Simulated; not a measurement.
**Molecular dynamics, with input and output: Ga$_{2}$AsP (part 1 of 2)**

System: Ga$_{2}$AsP (R3m, 4 atoms in the cell).
Method: DFT, r2SCAN, plane waves, PAW, no spin polarisation.

The structure was built on a prototype by a generator; it need not be a known phase. The geometry comes from this level: r2SCAN. It belongs to a series of runs on one base structure; here: NVT, Langevin thermostat at 300 K. Figures and captions count atoms from 1; the log counts them from 0 in places.

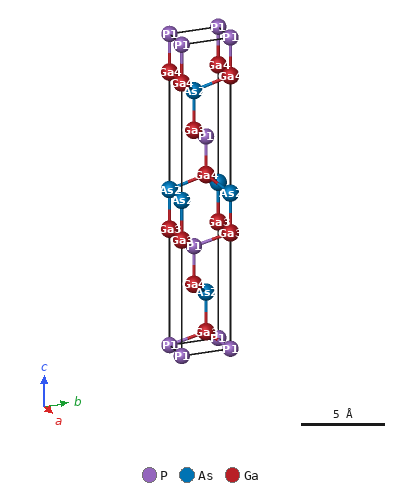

*The structure as given in the input (ball-and-stick view of the cell 3 times as large as that of the calculation, set on its symmetry axes, seen slightly off an axis; atoms are numbered from 1 in the order of the input). An atom can appear more than once, as a periodic image.*

## Input file
```yaml
crystal:
  lattice:
    - [1.9649260703, 1.1344505956, 6.4199613415]
    - [-1.9649260703, 1.1344505956, 6.4199613415]
    - [0.0, -2.2689011913, 6.4199613415]
  atoms:
    - { symbol: P, position: [-5.05146e-05, -5.05146e-05, -5.05146e-05] }
    - { symbol: As, position: [0.5001237222, 0.5001237222, 0.5001237222] }
    - { symbol: Ga, position: [0.6273892173, 0.6273892173, 0.6273892173] }
    - { symbol: Ga, position: [0.1225375751, 0.1225375751, 0.1225375751] }
kpoints:
  mp_grid: { grid: [4, 4, 4] }
hamiltonian:
  xc: r2scan
scf:
  occupations: { method: fermi_dirac, width: 0.026 }
md:
  ensemble: nvt_langevin
  temperature: 300
  timestep: 1.0
  n_steps: 30
  initial_velocities: maxwell_boltzmann
  seed: 8737
```

Run as:
```bash
dft run input.yaml --threads 4 --pin off --max-ram 3686MiB --backend cpu --events-out ev --progress --plain --runs-dir out
```

## Log
```
Warning: md: disabling space-group detection — thermal motion breaks the input geometry's symmetry, so no spatial operation reduces the k-mesh or symmetrises the density; time reversal is kept, so that k and −k are solved as one point where they differ and the mesh holds both, and exact exchange and, on two spinor components, a DFT+U term hold to it where the run has them: on two components no moment then forms, and a state that bears one, which a typed moment (crystal.atoms[].spin; refused beside efield: under a hybrid functional) reaches, can lie lower, under hf by electronvolts; crystal.symmetry.detect: false (a key that needs symmetry detection or time reversal refuses this as the deck is read) with time_reversal: false beside it drops time reversal too
basis.fft_grid_basis auto: the FFT boxes are laid along the combinations [[1, 0, -1], [0, 1, -1], [0, 0, 1]] of the cell's own vectors, 3.930, 3.930 and 6.809 Å long. The dense box has 30×30×50 points. Along the cell's own vectors, as sized, it would have 50×50×50, 2.78 times as many. Of the 6 symmetry operations that the crystal satisfies within crystal.symmetry.tolerance (time reversal apart; of a slab, those that keep its plane) the dense box along the cell's own vectors carries 6, and the one as laid loses 4 of those. basis.fft_grid_basis: typed keeps the cell's own vectors: state it where this run's energies or levels are differenced outside the engine with another run's, or held beside a run that keeps those vectors.
Engine: dft, aarch64-unknown-linux-gnu
Pseudopotentials: kind: paw
Pseudopotential: P, paw, valence charge 5, recommended cutoff 500 eV (meta_gga), P.paw
Pseudopotential: As, paw, valence charge 15, recommended cutoff 500 eV (meta_gga), As.paw
Pseudopotential: Ga, paw, valence charge 13, recommended cutoff 500 eV (meta_gga), Ga.paw
Functional definition: r2SCAN
  parameter k0 = 0.174
  parameter k1 = 0.065
  parameter a1 = 4.9479
  exchange = r2scan_x(k0 = k0, k1 = k1, a1 = a1)
  correlation = r2scan_c
Crystal: 4 atoms, lattice volume = 85.865 Å³
Basis set: ecut = 500 eV, 2135 PW (Γ), FFT grids on a1−a3, a2−a3, a3, exchange–correlation on 120×120×200 points (64 copies of the dense FFT grid, shifted against one another)
Bands: 28, of which v1, the nominal top of the filled ones, is band 23 counted from 1 (22 counted from 0)
Symmetry: 1 space group operations
k-points: 36 of 64 (time reversal used)
Non-local potential: P, projectors of the file, l = 0: 2, l = 1: 2, l = 2: 2
Non-local potential: As, projectors of the file, l = 0: 2, l = 1: 2, l = 2: 3, l = 3: 1
Non-local potential: Ga, projectors of the file, l = 0: 2, l = 1: 2, l = 2: 3, l = 3: 1
PAW form: soft (Blöchl's): semilocal exchange-correlation on the pseudo side does not see the compensation charge
PAW frozen core: P, regenerated for the run's functional (the file was generated under x = pbe(κ = 0.804, μ = 0.2195149727645171), c = pbe(β = 0.06672455060314922))
PAW frozen core: As, regenerated for the run's functional (the file was generated under x = pbe(κ = 0.804, μ = 0.2195149727645171), c = pbe(β = 0.06672455060314922))
PAW frozen core: Ga, regenerated for the run's functional (the file was generated under x = pbe(κ = 0.804, μ = 0.2195149727645171), c = pbe(β = 0.06672455060314922))
PAW one-centre angular grid: P, 302 points (default); XC on 160 Gauss nodes
PAW one-centre angular grid: As, 590 points (default); XC on 160 Gauss nodes
PAW one-centre angular grid: Ga, 590 points (default); XC on 160 Gauss nodes
Initial density: superposition of atomic densities (neutral atoms: chi_scale 0, normalization atom), corrected by the library's trained network
Initial wavefunctions: pseudopotential atomic-orbital guess
Functional: x = r2scan, c = r2scan; τ floored in thin density (d = 2e-4 eV/Å³)
SCF iter   1: F=—  HF=-13206.034846 eV  |F-HF|=—  |Δ(HF+E_count)|=         —  Δρ=8.94e-3  dr2=3.64e-2  dr2_τ=1.21e-2  ethr=1.77e-3  ⟨swp⟩=6.7  Hψ=4581  notcnv=0
preconditioner: auto → Resta (q_TF=auto, 2.459 Å⁻¹)  ε∞=3.5  [insulator: Δε(μ)=1.466 eV  Ē_g=15.117 eV  σ=0.026 eV  W_gap=1.00  n_scr=22 (ndim 8)  ℏωp=24.0 eV  f_vac=0.043  D(μ)=0.00/eV (n_scr^D=0)  ε∞_Penn≈3.5]
SCF iter   2: F=—  HF=-13206.055255 eV  |F-HF|=—  |Δ(HF+E_count)|=   2.04e-2  Δρ=2.48e-3  dr2=3.62e-3  dr2_τ=1.48e-4  ethr=7.90e-5  ⟨swp⟩=3.0  Hψ=2413  notcnv=0  defer=35
SCF iter   3: F=—  HF=-13206.054700 eV  |F-HF|=—  |Δ(HF+E_count)|=   5.55e-4  Δρ=2.08e-3  dr2=1.74e-3  dr2_τ=1.76e-5  ethr=7.86e-6  ⟨swp⟩=2.0  Hψ=1741  notcnv=0  defer=35
SCF iter   4: F=—  HF=-13206.054963 eV  |F-HF|=—  |Δ(HF+E_count)|=   2.63e-4  Δρ=4.73e-4  dr2=1.61e-4  dr2_τ=2.03e-6  ethr=3.78e-6  ⟨swp⟩=2.0  Hψ=1801  notcnv=0  defer=35
SCF iter   5: F=—  HF=-13206.054953 eV  |F-HF|=—  |Δ(HF+E_count)|=   9.58e-6  Δρ=1.09e-4  dr2=8.70e-6  dr2_τ=2.50e-7  ethr=3.49e-7  ⟨swp⟩=2.0  Hψ=1801  notcnv=0  defer=35
SCF iter   6: F=—  HF=-13206.054957 eV  |F-HF|=—  |Δ(HF+E_count)|=   4.03e-6  Δρ=4.18e-5  dr2=1.71e-6  dr2_τ=4.87e-8  ethr=1.89e-8  ⟨swp⟩=3.0  Hψ=2025  notcnv=0  defer=35
SCF iter   7: F=—  HF=-13206.054961 eV  |F-HF|=—  |Δ(HF+E_count)|=   3.29e-6  Δρ=7.52e-6  dr2=8.32e-8  dr2_τ=7.46e-10  ethr=3.72e-9  ⟨swp⟩=2.0  Hψ=1261  notcnv=0  defer=35
SCF iter   8: F=—  HF=-13206.054961 eV  |F-HF|=—  |Δ(HF+E_count)|=   3.72e-8  Δρ=2.12e-6  dr2=3.38e-9  dr2_τ=1.02e-10  ethr=8.70e-12  ⟨swp⟩=4.0  Hψ=4455  notcnv=0
SCF iter   9: F=-13206.054961 eV  HF=-13206.054961 eV  |F-HF|=2.60e-9  |Δ(HF+E_count)|=  1.49e-10  Δρ=1.36e-6  dr2=1.24e-9  dr2_τ=1.65e-11  ethr=7.36e-12  ⟨swp⟩=4.9  Hψ=3630  notcnv=0
SCF 1 converged in 9 iterations: F = -13206.054961 eV  dr2 = 1.24e-9
  greatest PAW one-centre occupation: 0.999 electrons in one spin orbital (limit 2), on the As atom at site 1 (counted from 0), in its partial waves of l = 2
md step     0: t =     0.00 fs  T =   225.0 K  F+E_penalty+E_count = -13206.05496065 eV  E_kin = 0.116334 eV  (9 SCF iters)
Initial density: handed on by an earlier stage of this run
Initial wavefunctions: those handed on with the density
iter 1 solved again at ethr=9.95e-8 eV; its pass at ethr=3.10e-3 eV (dr2=4.58e-5 eV) is discarded
SCF iter   1: F=—  HF=-13206.054509 eV  |F-HF|=—  |Δ(HF+E_count)|=         —  Δρ=3.62e-4  dr2=6.16e-5  dr2_τ=1.08e-4  ethr=9.95e-8  ⟨swp⟩=3.1  Hψ=5610  notcnv=0
preconditioner: auto → Resta (q_TF=auto, 2.459 Å⁻¹)  ε∞=3.6  [insulator: Δε(μ)=1.447 eV  Ē_g=14.986 eV  σ=0.026 eV  W_gap=1.00  n_scr=22 (ndim 8)  ℏωp=24.0 eV  f_vac=0.041  D(μ)=0.00/eV (n_scr^D=0)  ε∞_Penn≈3.6]
SCF iter   2: F=—  HF=-13206.054655 eV  |F-HF|=—  |Δ(HF+E_count)|=   1.46e-4  Δρ=1.93e-4  dr2=1.52e-5  dr2_τ=1.76e-7  ethr=9.95e-8  ⟨swp⟩=2.0  Hψ=1578  notcnv=0
SCF iter   3: F=—  HF=-13206.054657 eV  |F-HF|=—  |Δ(HF+E_count)|=   2.50e-6  Δρ=4.64e-5  dr2=1.39e-6  dr2_τ=1.82e-8  ethr=3.30e-8  ⟨swp⟩=2.8  Hψ=1703  notcnv=0
SCF iter   4: F=—  HF=-13206.054661 eV  |F-HF|=—  |Δ(HF+E_count)|=   3.58e-6  Δρ=1.15e-5  dr2=8.72e-8  dr2_τ=1.02e-9  ethr=3.03e-9  ⟨swp⟩=2.0  Hψ=1558  notcnv=0
SCF iter   5: F=—  HF=-13206.054661 eV  |F-HF|=—  |Δ(HF+E_count)|=   2.39e-8  Δρ=5.98e-6  dr2=2.40e-8  dr2_τ=3.31e-10  ethr=1.90e-10  ⟨swp⟩=2.0  Hψ=1656  notcnv=0
SCF iter   6: F=-13206.054661 eV  HF=-13206.054661 eV  |F-HF|=5.00e-10  |Δ(HF+E_count)|=   6.02e-9  Δρ=1.57e-6  dr2=2.06e-9  dr2_τ=3.00e-11  ethr=8.70e-12  ⟨swp⟩=3.9  Hψ=4013  notcnv=0
SCF 2 converged in 6 iterations: F = -13206.054661 eV  dr2 = 2.06e-9
md step     1: t =     1.00 fs  T =   216.6 K  F+E_penalty+E_count = -13206.05466090 eV  E_kin = 0.112007 eV  (6 SCF iters)
[... from here on the SCF iterations and repeated set-up lines of each step are left out, up to the last step ...]
SCF 3 converged in 6 iterations: F = -13206.053619 eV  dr2 = 2.80e-9
md step     2: t =     2.00 fs  T =   232.8 K  F+E_penalty+E_count = -13206.05361857 eV  E_kin = 0.120356 eV  (6 SCF iters)
SCF 4 converged in 6 iterations: F = -13206.051841 eV  dr2 = 3.29e-9
md step     3: t =     3.00 fs  T =   229.1 K  F+E_penalty+E_count = -13206.05184051 eV  E_kin = 0.118433 eV  (6 SCF iters)
SCF 5 converged in 6 iterations: F = -13206.049402 eV  dr2 = 2.62e-9
md step     4: t =     4.00 fs  T =   223.3 K  F+E_penalty+E_count = -13206.04940199 eV  E_kin = 0.115435 eV  (6 SCF iters)
SCF 6 converged in 4 iterations: F = -13206.046123 eV  dr2 = 5.36e-10
md step     5: t =     5.00 fs  T =   259.3 K  F+E_penalty+E_count = -13206.04612318 eV  E_kin = 0.134071 eV  (4 SCF iters)
SCF 7 converged in 4 iterations: F = -13206.041956 eV  dr2 = 1.00e-9
md step     6: t =     6.00 fs  T =   263.7 K  F+E_penalty+E_count = -13206.04195649 eV  E_kin = 0.136332 eV  (4 SCF iters)
SCF 8 converged in 4 iterations: F = -13206.037269 eV  dr2 = 2.05e-9
md step     7: t =     7.00 fs  T =   246.6 K  F+E_penalty+E_count = -13206.03726910 eV  E_kin = 0.127485 eV  (4 SCF iters)
SCF 9 converged in 5 iterations: F = -13206.032383 eV  dr2 = 1.11e-9
md step     8: t =     8.00 fs  T =   215.3 K  F+E_penalty+E_count = -13206.03238275 eV  E_kin = 0.111331 eV  (5 SCF iters)
SCF 10 converged in 4 iterations: F = -13206.027279 eV  dr2 = 6.52e-10
md step     9: t =     9.00 fs  T =   216.9 K  F+E_penalty+E_count = -13206.02727930 eV  E_kin = 0.112137 eV  (4 SCF iters)
SCF 11 converged in 6 iterations: F = -13206.021417 eV  dr2 = 2.56e-9
md step    10: t =    10.00 fs  T =   256.5 K  F+E_penalty+E_count = -13206.02141740 eV  E_kin = 0.132640 eV  (6 SCF iters)
SCF 12 converged in 4 iterations: F = -13206.014737 eV  dr2 = 1.18e-9
md step    11: t =    11.00 fs  T =   259.5 K  F+E_penalty+E_count = -13206.01473717 eV  E_kin = 0.134189 eV  (4 SCF iters)
SCF 13 converged in 4 iterations: F = -13206.007770 eV  dr2 = 4.93e-10
md step    12: t =    12.00 fs  T =   213.0 K  F+E_penalty+E_count = -13206.00777040 eV  E_kin = 0.110150 eV  (4 SCF iters)
SCF 14 converged in 4 iterations: F = -13206.000752 eV  dr2 = 1.20e-9
md step    13: t =    13.00 fs  T =   223.2 K  F+E_penalty+E_count = -13206.00075215 eV  E_kin = 0.115413 eV  (4 SCF iters)
SCF 15 converged in 4 iterations: F = -13205.994047 eV  dr2 = 1.52e-9
md step    14: t =    14.00 fs  T =   179.3 K  F+E_penalty+E_count = -13205.99404659 eV  E_kin = 0.092680 eV  (4 SCF iters)
SCF 16 converged in 4 iterations: F = -13205.987554 eV  dr2 = 1.30e-9
md step    15: t =    15.00 fs  T =   176.8 K  F+E_penalty+E_count = -13205.98755376 eV  E_kin = 0.091408 eV  (4 SCF iters)
SCF 17 converged in 4 iterations: F = -13205.980926 eV  dr2 = 1.06e-9
md step    16: t =    16.00 fs  T =   166.1 K  F+E_penalty+E_count = -13205.98092597 eV  E_kin = 0.085881 eV  (4 SCF iters)
SCF 18 converged in 4 iterations: F = -13205.974120 eV  dr2 = 6.77e-10
md step    17: t =    17.00 fs  T =   174.1 K  F+E_penalty+E_count = -13205.97411953 eV  E_kin = 0.090024 eV  (4 SCF iters)
SCF 19 converged in 4 iterations: F = -13205.967284 eV  dr2 = 1.02e-9
md step    18: t =    18.00 fs  T =   167.5 K  F+E_penalty+E_count = -13205.96728409 eV  E_kin = 0.086620 eV  (4 SCF iters)
SCF 20 converged in 4 iterations: F = -13205.960706 eV  dr2 = 9.72e-10
md step    19: t =    19.00 fs  T =   156.8 K  F+E_penalty+E_count = -13205.96070554 eV  E_kin = 0.081047 eV  (4 SCF iters)
SCF 21 converged in 6 iterations: F = -13205.954989 eV  dr2 = 2.14e-9
md step    20: t =    20.00 fs  T =   103.8 K  F+E_penalty+E_count = -13205.95498900 eV  E_kin = 0.053672 eV  (6 SCF iters)
SCF 22 converged in 4 iterations: F = -13205.950711 eV  dr2 = 2.08e-9
md step    21: t =    21.00 fs  T =    76.4 K  F+E_penalty+E_count = -13205.95071105 eV  E_kin = 0.039476 eV  (4 SCF iters)
SCF 23 converged in 4 iterations: F = -13205.947338 eV  dr2 = 1.21e-9
md step    22: t =    22.00 fs  T =    92.7 K  F+E_penalty+E_count = -13205.94733850 eV  E_kin = 0.047915 eV  (4 SCF iters)
SCF 24 converged in 4 iterations: F = -13205.944120 eV  dr2 = 6.08e-10
md step    23: t =    23.00 fs  T =   107.3 K  F+E_penalty+E_count = -13205.94412045 eV  E_kin = 0.055486 eV  (4 SCF iters)
SCF 25 converged in 4 iterations: F = -13205.941591 eV  dr2 = 1.47e-9
md step    24: t =    24.00 fs  T =   101.0 K  F+E_penalty+E_count = -13205.94159115 eV  E_kin = 0.052213 eV  (4 SCF iters)
SCF 26 converged in 4 iterations: F = -13205.939683 eV  dr2 = 6.06e-10
md step    25: t =    25.00 fs  T =   108.0 K  F+E_penalty+E_count = -13205.93968304 eV  E_kin = 0.055854 eV  (4 SCF iters)
SCF 27 converged in 4 iterations: F = -13205.937429 eV  dr2 = 3.92e-10
md step    26: t =    26.00 fs  T =   111.3 K  F+E_penalty+E_count = -13205.93742900 eV  E_kin = 0.057523 eV  (4 SCF iters)
SCF 28 converged in 4 iterations: F = -13205.935352 eV  dr2 = 9.18e-10
md step    27: t =    27.00 fs  T =    78.9 K  F+E_penalty+E_count = -13205.93535170 eV  E_kin = 0.040786 eV  (4 SCF iters)
SCF 29 converged in 4 iterations: F = -13205.933820 eV  dr2 = 7.98e-10
md step    28: t =    28.00 fs  T =    92.8 K  F+E_penalty+E_count = -13205.93381959 eV  E_kin = 0.047988 eV  (4 SCF iters)
SCF 30 converged in 4 iterations: F = -13205.932544 eV  dr2 = 8.93e-10
md step    29: t =    29.00 fs  T =   112.4 K  F+E_penalty+E_count = -13205.93254366 eV  E_kin = 0.058125 eV  (4 SCF iters)
iter 1 solved again at ethr=7.51e-8 eV; its pass at ethr=3.10e-3 eV (dr2=3.45e-5 eV) is discarded
SCF iter   1: F=—  HF=-13205.931803 eV  |F-HF|=—  |Δ(HF+E_count)|=         —  Δρ=2.78e-4  dr2=3.45e-5  dr2_τ=5.27e-5  ethr=7.51e-8  ⟨swp⟩=3.0  Hψ=5651  notcnv=0
preconditioner: auto → Resta (q_TF=auto, 2.459 Å⁻¹)  ε∞=3.6  [insulator: Δε(μ)=0.973 eV  Ē_g=14.967 eV  σ=0.026 eV  W_gap=1.00  n_scr=22 (ndim 8)  ℏωp=24.0 eV  f_vac=0.041  D(μ)=0.00/eV (n_scr^D=0)  ε∞_Penn≈3.6]
SCF iter   2: F=—  HF=-13205.931884 eV  |F-HF|=—  |Δ(HF+E_count)|=   8.14e-5  Δρ=1.64e-4  dr2=1.05e-5  dr2_τ=1.12e-7  ethr=7.51e-8  ⟨swp⟩=2.0  Hψ=1654  notcnv=0
SCF iter   3: F=—  HF=-13205.931886 eV  |F-HF|=—  |Δ(HF+E_count)|=   1.14e-6  Δρ=3.11e-5  dr2=7.45e-7  dr2_τ=1.39e-8  ethr=2.29e-8  ⟨swp⟩=2.4  Hψ=1393  notcnv=0
SCF iter   4: F=—  HF=-13205.931887 eV  |F-HF|=—  |Δ(HF+E_count)|=   1.36e-6  Δρ=8.64e-6  dr2=5.27e-8  dr2_τ=9.41e-10  ethr=1.62e-9  ⟨swp⟩=2.0  Hψ=1836  notcnv=0
SCF iter   5: F=—  HF=-13205.931887 eV  |F-HF|=—  |Δ(HF+E_count)|=   8.56e-9  Δρ=4.69e-6  dr2=1.61e-8  dr2_τ=2.16e-10  ethr=1.15e-10  ⟨swp⟩=2.0  Hψ=1837  notcnv=0
SCF iter   6: F=-13205.931887 eV  HF=-13205.931887 eV  |F-HF|=1.33e-9  |Δ(HF+E_count)|=   5.00e-9  Δρ=1.78e-6  dr2=3.22e-9  dr2_τ=4.69e-11  ethr=8.70e-12  ⟨swp⟩=3.3  Hψ=3898  notcnv=0
SCF 31 converged in 6 iterations: F = -13205.931887 eV  dr2 = 3.22e-9
md step    30: t =    30.00 fs  T =    97.4 K  F+E_penalty+E_count = -13205.93188691 eV  E_kin = 0.050350 eV  (6 SCF iters)
iter 1 solved again at ethr=7.02e-12 eV; its pass at ethr=3.10e-3 eV (dr2=3.23e-9 eV) is discarded
SCF iter   1: F=—  HF=-13205.931887 eV  |F-HF|=—  |Δ(HF+E_count)|=         —  Δρ=1.78e-6  dr2=3.22e-9  dr2_τ=4.69e-11  ethr=7.02e-12  ⟨swp⟩=2.0  Hψ=4358  notcnv=0
preconditioner: auto → Resta (q_TF=auto, 2.459 Å⁻¹)  ε∞=3.6  [insulator: Δε(μ)=0.971 eV  Ē_g=14.967 eV  σ=0.026 eV  W_gap=1.00  n_scr=22 (ndim 8)  ℏωp=24.0 eV  f_vac=0.041  D(μ)=0.00/eV (n_scr^D=0)  ε∞_Penn≈3.6]
SCF iter   2: F=-13205.931887 eV  HF=-13205.931887 eV  |F-HF|=3.82e-10  |Δ(HF+E_count)|=  2.53e-10  Δρ=1.04e-6  dr2=1.12e-9  dr2_τ=1.12e-11  ethr=7.01e-12  ⟨swp⟩=4.7  Hψ=3658  notcnv=0
SCF 32 converged in 2 iterations: F = -13205.931887 eV  dr2 = 1.12e-9
```

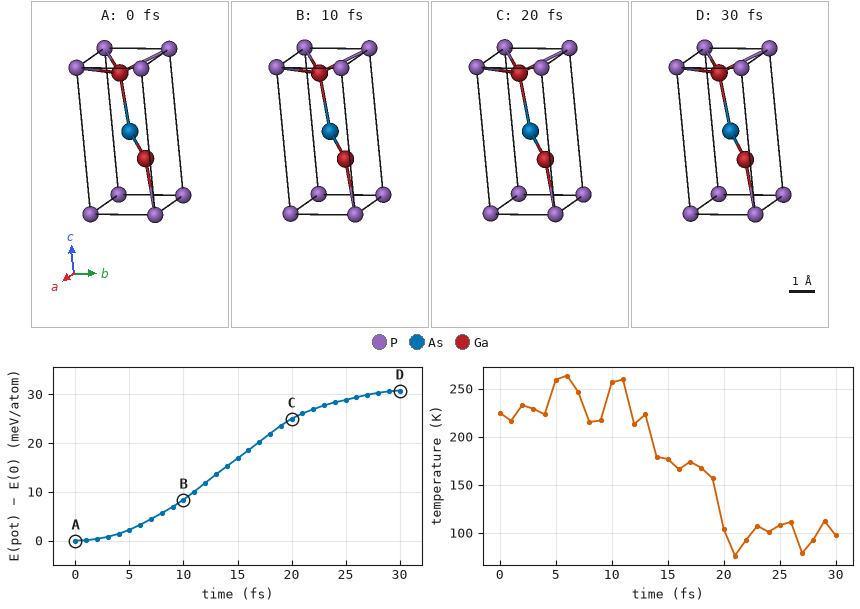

*Frames of the molecular dynamics (ball-and-stick, reduced simulation cell, seen slightly off an axis) above the curves, on which the letters mark them.*

The trajectory kept here has 31 frames over 30 fs. The temperature starts at 225 K, ranges from 76 to 264 K and averages 120 K over the second half. The potential energy ends 30.8 meV/atom above its first value. With the common drift removed, the root-mean-square displacement is 0.06 Å.

```
SCF converged after 2 iterations
Free energy (F): -13205.931887 eV
Harris-Foulkes:  -13205.931887 eV  (|F-HF|=3.82e-10)
Internal energy: -13205.931887 eV  (E = F + TS)
E sigma→0 (E₀):  -13205.931887 eV
Fermi energy:    8.401607 eV
--- Per-component energies (eV) ---
  E_band       = -401.083940
  E_kinetic    = 404.395854
  E_local      = -6375.559016  (includes V_loc(G=0)·N_el)
  E_nonlocal   = 217.796522
  E_hartree    = 3123.412958
  E_xc         = -257.541547
  E_vxc        = -268.634638  (∫ρ·V_xc dr)
  E_paw        = -6432.259551  (= ΣΔE_a)
  E_vpaw       = -639.404069  (= ΣTr[D̂ρ^β])
  E_aug_tail   = -0.000092  (compensation charges beyond the density's cutoff)
  E_vtau       = 13.495502  (kinetic-family band-sum trace: ∫τ·v_τ [+ j·A + Jᵃ·Aᵃ] dr)
  E_ewald      = -3883.322625
  E_core_change = -2.854390  (= ΣΔE_core)
  E_smearing   = -0.000000  (= −TS)
  E_closure    = 0.000000  (closes the sum)
  Σ components = -13205.931887   (vs F -13205.931887, Δ=0.00e0)
--- Forces (eV/Å), atoms counted from 1 ---
  atom   1  P      0.32435121     0.14447376    -0.46099517
  atom   2  As     1.29487353    -0.54465637    -0.26453162
  atom   3  Ga    -0.39972476    -0.11017689     0.05122558
  atom   4  Ga    -1.21948964     0.51035456     0.67431013
  max |Σ_I F_I| component: 1.03e-5 eV/Å
--- MD trajectory: 30 steps, t = 0.0 → 30.0 fs ---
  final state: T = 97.4 K   F+E_penalty+E_count = -13205.93188691 eV   E_kin = 0.050350 eV
```

## File md.tsv
```
# step	time_fs	lagrangian_ev	e_kin_ev	conserved_ev	temperature_k	n_scf	instantaneous_pressure_gpa	pulay_correction_pressure_gpa	volume_ang3	basis_selection	selection_volumetric_strain	selection_max_deviatoric_strain	pulay_correction_read	pulay_correction_kernel_widenings	a_ang	b_ang	c_ang	alpha_deg	beta_deg	gamma_deg	quantum_kinetic_energy_ev	gyration_radius_ang	target_temperature_k	e_deformation_potential
0	0.000000	-1.3206054961e4	1.1633399904e-1	nan	225.0000	9	nan	nan	nan	nan	nan	nan	nan	nan	nan	nan	nan	nan	nan	nan	nan	nan	nan	0.0000000000e0
1	1.000000	-1.3206054661e4	1.1200671986e-1	nan	216.6307	6	nan	nan	nan	nan	nan	nan	nan	nan	nan	nan	nan	nan	nan	nan	nan	nan	nan	0.0000000000e0
2	2.000000	-1.3206053619e4	1.2035609327e-1	nan	232.7791	6	nan	nan	nan	nan	nan	nan	nan	nan	nan	nan	nan	nan	nan	nan	nan	nan	nan	0.0000000000e0
3	3.000000	-1.3206051841e4	1.1843275531e-1	nan	229.0592	6	nan	nan	nan	nan	nan	nan	nan	nan	nan	nan	nan	nan	nan	nan	nan	nan	nan	0.0000000000e0
4	4.000000	-1.3206049402e4	1.1543480652e-1	nan	223.2609	6	nan	nan	nan	nan	nan	nan	nan	nan	nan	nan	nan	nan	nan	nan	nan	nan	nan	0.0000000000e0
5	5.000000	-1.3206046123e4	1.3407061245e-1	nan	259.3041	4	nan	nan	nan	nan	nan	nan	nan	nan	nan	nan	nan	nan	nan	nan	nan	nan	nan	0.0000000000e0
6	6.000000	-1.3206041956e4	1.3633209020e-1	nan	263.6780	4	nan	nan	nan	nan	nan	nan	nan	nan	nan	nan	nan	nan	nan	nan	nan	nan	nan	0.0000000000e0
7	7.000000	-1.3206037269e4	1.2748476533e-1	nan	246.5665	4	nan	nan	nan	nan	nan	nan	nan	nan	nan	nan	nan	nan	nan	nan	nan	nan	nan	0.0000000000e0
8	8.000000	-1.3206032383e4	1.1133099242e-1	nan	215.3238	5	nan	nan	nan	nan	nan	nan	nan	nan	nan	nan	nan	nan	nan	nan	nan	nan	nan	0.0000000000e0
9	9.000000	-1.3206027279e4	1.1213681749e-1	nan	216.8823	4	nan	nan	nan	nan	nan	nan	nan	nan	nan	nan	nan	nan	nan	nan	nan	nan	nan	0.0000000000e0
10	10.000000	-1.3206021417e4	1.3263967459e-1	nan	256.5366	6	nan	nan	nan	nan	nan	nan	nan	nan	nan	nan	nan	nan	nan	nan	nan	nan	nan	0.0000000000e0
11	11.000000	-1.3206014737e4	1.3418929886e-1	nan	259.5337	4	nan	nan	nan	nan	nan	nan	nan	nan	nan	nan	nan	nan	nan	nan	nan	nan	nan	0.0000000000e0
12	12.000000	-1.3206007770e4	1.1014981537e-1	nan	213.0393	4	nan	nan	nan	nan	nan	nan	nan	nan	nan	nan	nan	nan	nan	nan	nan	nan	nan	0.0000000000e0
13	13.000000	-1.3206000752e4	1.1541314532e-1	nan	223.2190	4	nan	nan	nan	nan	nan	nan	nan	nan	nan	nan	nan	nan	nan	nan	nan	nan	nan	0.0000000000e0
```

The r2SCAN dynamics run behind this (4 atoms in its input) took 2 min of wall time on 4 threads of Arm Neoverse V1, with a peak memory of 0.62 GiB. The host was shared, so the time is rough. The program was a development build.
